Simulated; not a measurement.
A series of calculations on Ba8Zr8O23N

### Relaxation

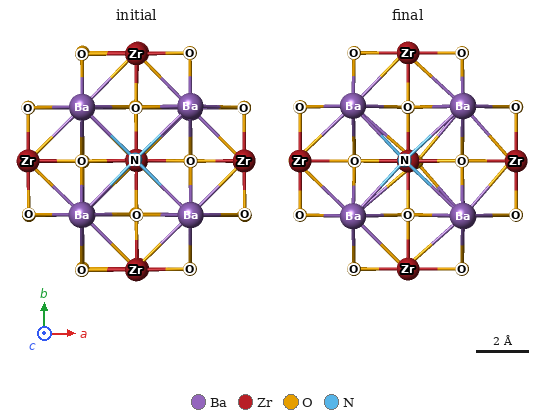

The structure of a defect cell of composition Ba8Zr8O23N (cell charge +1) before (left) and after (right) a relaxation, at one scale.

Style: ball-and-stick. Shown: the atoms within 5.8 Å of the atom that moves most (axes of the cell of the calculation (origin shifted)), along the c axis.

These are results of an electronic-structure code, DFT, PBEsol, PAW, plane waves, not measurements.

The input:
```yaml
crystal:
  lattice:
    - [8.361961, 0.000000, 0.000000]
    - [0.000000, 8.361961, 0.000000]
    - [0.000000, 0.000000, 8.361961]
  atoms:
    - { symbol: Ba, position: [0.000737, 0.001143, 0.003412] }
    - { symbol: Ba, position: [0.996101, 0.000161, 0.496063] }
    - { symbol: Ba, position: [0.998779, 0.496845, 0.999306] }
    - { symbol: Ba, position: [0.998392, 0.501088, 0.501542] }
    - { symbol: Ba, position: [0.500856, 0.001200, 0.998512] }
    - { symbol: Ba, position: [0.501122, 0.999032, 0.505809] }
    - { symbol: Ba, position: [0.498856, 0.495953, 0.997513] }
    - { symbol: Ba, position: [0.499818, 0.504779, 0.498945] }
    - { symbol: Zr, position: [0.250083, 0.253520, 0.250498], spin: 0.667 }
    - { symbol: Zr, position: [0.251018, 0.251249, 0.747363], spin: 0.667 }
    - { symbol: Zr, position: [0.249982, 0.745676, 0.247816] }
    - { symbol: Zr, position: [0.256333, 0.749905, 0.749334] }
    - { symbol: Zr, position: [0.749183, 0.251200, 0.247177] }
    - { symbol: Zr, position: [0.748126, 0.249149, 0.749435] }
    - { symbol: Zr, position: [0.746979, 0.748273, 0.250711] }
    - { symbol: Zr, position: [0.748225, 0.749260, 0.749817] }
    - { symbol: O, position: [0.249698, 0.247790, 0.997633] }
    - { symbol: O, position: [0.248438, 0.753258, 0.000955] }
    - { symbol: O, position: [0.254141, 0.749171, 0.501647] }
    - { symbol: O, position: [0.745849, 0.247560, 0.001910] }
    - { symbol: O, position: [0.755604, 0.251282, 0.496220] }
    - { symbol: O, position: [0.749539, 0.750061, 0.003959] }
    - { symbol: O, position: [0.745435, 0.750745, 0.500866] }
    - { symbol: O, position: [0.996450, 0.249661, 0.248324] }
    - { symbol: O, position: [0.002620, 0.247801, 0.750016] }
    - { symbol: O, position: [0.997708, 0.744491, 0.252864] }
    - { symbol: O, position: [0.000954, 0.752604, 0.757554] }
    - { symbol: O, position: [0.502138, 0.249134, 0.249062] }
    - { symbol: O, position: [0.499307, 0.250825, 0.751126] }
    - { symbol: O, position: [0.498174, 0.749945, 0.247715] }
    - { symbol: O, position: [0.497759, 0.750326, 0.755334] }
    - { symbol: O, position: [0.250939, 0.000564, 0.246505] }
    - { symbol: O, position: [0.247485, 0.004989, 0.746801] }
    - { symbol: O, position: [0.248379, 0.497495, 0.250507] }
    - { symbol: O, position: [0.246485, 0.500601, 0.753178] }
    - { symbol: O, position: [0.751387, 0.002992, 0.251824] }
    - { symbol: O, position: [0.752382, 0.999325, 0.747872] }
    - { symbol: O, position: [0.749834, 0.495812, 0.247473] }
    - { symbol: O, position: [0.749707, 0.497420, 0.749674] }
    - { symbol: N, position: [0.245157, 0.256549, 0.493712], spin: 0.667 }
  symmetry: { detect: false }
kpoints:
  mp_grid: { grid: [1, 1, 1], shift: [0.25, 0.25, 0.25] }
hamiltonian:
  xc: pbesol
total_charge: 1
magnetization:
  spin_polarized: true
scf:
  occupations: { method: fermi_dirac, width: 0.01 }
relax:
  f_tol: 0.03
  max_steps: 80
  escape_saddle: false
  adjacent_minimum: "off"
output:
  forces: true
  eigenvalues: true
  populations: true
  charged_corrections: { epsilon: 40 }
```

Run as
```bash
dft run in.yaml --threads 8 --pin off --max-ram 118750MiB --runs-dir r --events-out ev --progress --plain --backend cuda --devices 0, --max-vram 170GiB
```

Question: What changed between the two?

Answer: O17 moves most: 0.32 Å along +a. Largest moves by element: O 0.32 Å, N 0.12 Å, Zr 0.12 Å, Ba 0.09 Å. The cell stays as it was. Among the contacts that change: Ba3–O17 2.956 → 3.287 Å, Ba1–O17 2.931 → 3.238 Å, Ba7–O29 2.906 → 3.162 Å, Ba5–O29 2.939 → 3.176 Å. Bond angles that change, for instance: Zr9–O17–Zr10 177.9° → 161.8°, Zr10–O29–Zr14 178.7° → 164.0°, Ba5–O17–Ba7 89.4° → 99.3°. Over 9 geometry steps the energy falls by 0.720 eV per cell of the calculation. The largest force component goes from 2.9 to 0.025 eV/Å.

Limits of the set-up: the periodic images lie only 8.4 Å apart, so the values are limited by the cell's size; the cell is charged, on a uniform background, and energies carry no finite-size correction.

### Relaxation

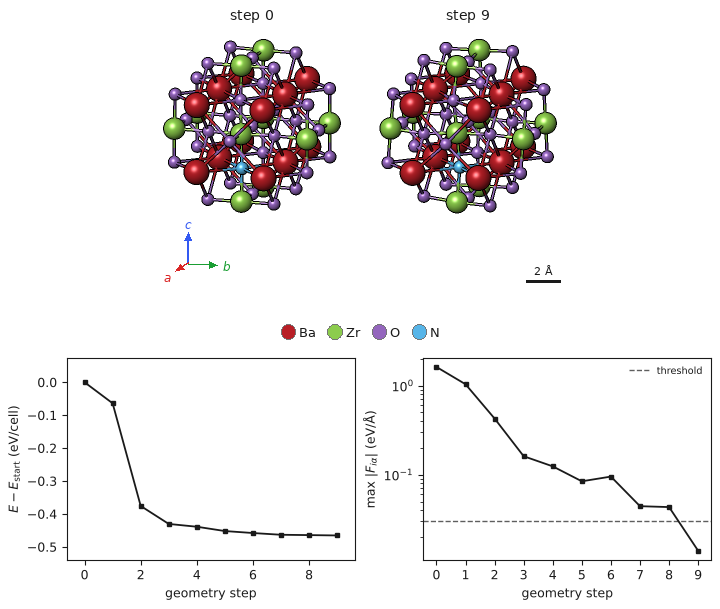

First and last geometry of a relaxation of a defect cell of composition Ba$_{8}$Zr$_{8}$O$_{23}$N, with the history of the run. A ball-and-stick model of the atoms within 5.8 Å of the atom that moves most (axes of the cell of the calculation (origin shifted)), seen slightly off an axis.

All numbers below come from DFT, PBEsol, PAW, plane waves. Set-up: plane-wave cutoff 420 eV; k-point mesh 1 × 1 × 1; mesh shifted by (0.25, 0.25, 0.25); collinear spin; atoms relaxed in a fixed cell; force threshold 0.03 eV/Å; at most 80 steps.

### What do the curves and the structures tell?

It converged. After 9 geometry steps the energy has fallen by 0.465 eV per cell of the calculation. The largest force component goes from 1.6 to 0.014 eV/Å. The atom that moves furthest is an O atom (0.26 Å roughly along +c). Largest moves by element: O 0.26 Å, N 0.18 Å, Ba 0.08 Å, Zr 0.06 Å. The cell stays as it was. Near-neighbour distances that change, for instance: Ba–O 2.956 → 3.242 Å, Ba–O 2.943 → 2.719 Å, Ba–O 2.940 → 3.141 Å, Ba–O 2.967 → 3.161 Å. Among the angles between lasting bonds that change: Zr–O–Zr 177.9° → 164.8°, Zr–O–Zr 178.8° → 167.3°, Zr–O–Zr 178.2° → 168.3°.

Limits of the set-up: the periodic images lie only 8.4 Å apart, so the values are limited by the cell's size.

### Defect

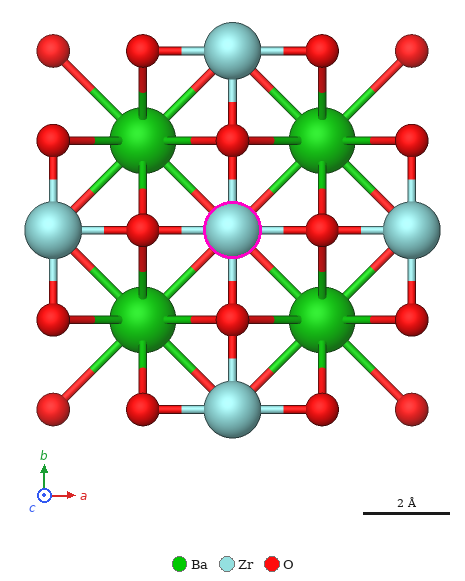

Perfect BaZrO3. A ball-and-stick model of the atoms within 6.0 Å of one point, in a slice 5.0 Å thick across the line of sight, seen along the c axis.

These are results of an electronic-structure code, DFT, PBEsol, PAW, plane waves, not measurements. Settings: plane-wave cutoff 420 eV; k-point mesh 1 × 1 × 1; mesh shifted by (0.25, 0.25, 0.25); collinear spin. Fermi-Dirac smearing of 0.01 eV. A uniform background neutralises the charged cell. The axes drawn are those of the host's conventional cell.

An oxygen atom is replaced by nitrogen at the ringed place, in charge state +1. The supercell has 40 sites, and the atoms are relaxed at the host's cell.

How do the neighbours respond?

Answer. In the host the O atom has 2 Zr at 2.09 Å; the N atom ends with 2 Zr at 2.19 Å. Of the host's atoms, an oxygen atom moves furthest from its site, by 0.33 Å. The N atom itself moves about 0.14 Å from where it was put, the exact value depending on how a shift of the host is counted. The cell's net moment is 2.00 μB.

The relaxed defect, seen from the same direction:

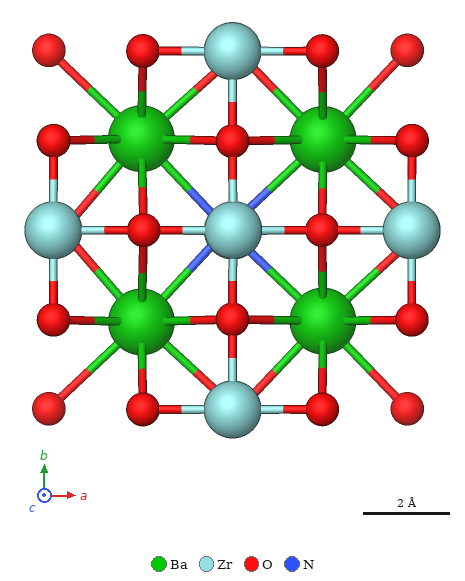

Limits of the set-up: the periodic images lie only 8.4 Å apart, so the values are limited by the cell's size; the cell is charged, on a uniform background, and energies carry no finite-size correction.

### Defect

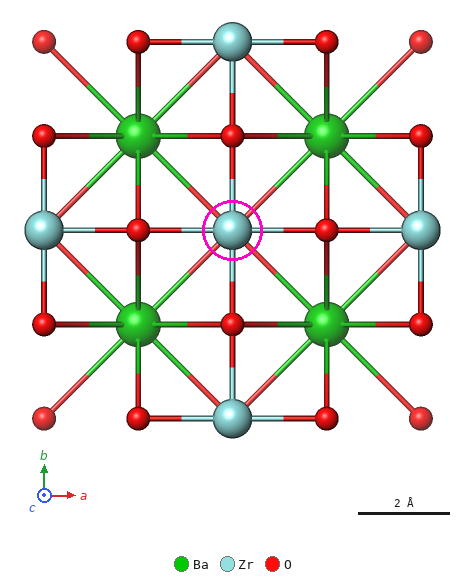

Perfect BaZrO3. The picture is a ball-and-stick view of the atoms within 6.0 Å of one point, in a slice 5.0 Å thick across the line of sight, seen along the c axis.

These are results of DFT, PBEsol, PAW, plane waves, not measurements. Set-up: plane-wave cutoff 420 eV; k-point mesh 1 × 1 × 1; mesh shifted by (0.25, 0.25, 0.25); no spin polarisation. Fermi-Dirac smearing of 0.01 eV. A uniform background neutralises the charged cell. The axes drawn are those of the host's conventional cell.

An oxygen atom is replaced by nitrogen at the ringed place, in charge state −1. The supercell has 40 sites, and the atoms are relaxed at the host's cell.

### Predict the relaxed surroundings of the defect.

In the host the O atom has 2 Zr at 2.09 Å; the N atom ends with 2 Zr at 2.05 Å. Of the host's atoms, an oxygen atom moves furthest from its site, by 0.24 Å. The N atom itself moves about 0.15 Å from where it was put, the exact value depending on how a shift of the host is counted.

The relaxed defect, seen from the same direction:

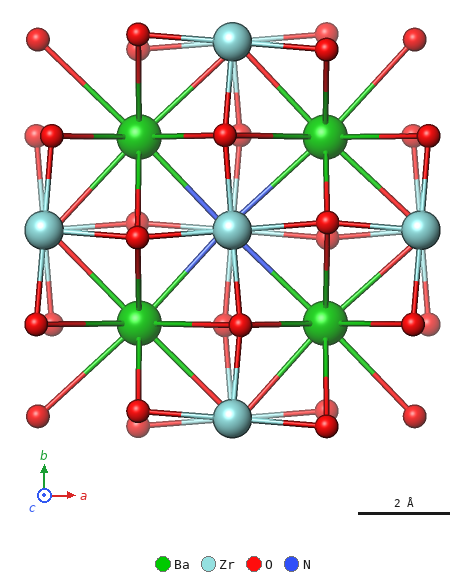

Limits of the set-up: the periodic images lie only 8.4 Å apart, so the values are limited by the cell's size; the cell is charged, on a uniform background, and energies carry no finite-size correction.

Time and hardware: 3 timed runs behind this (PBEsol relaxation; inputs of 40 atoms) took 5.9 to 10 s of wall time each, on one NVIDIA GB200 GPU, with 8 threads of Arm Neoverse V2. The machines were shared with other jobs. The program was a development build.
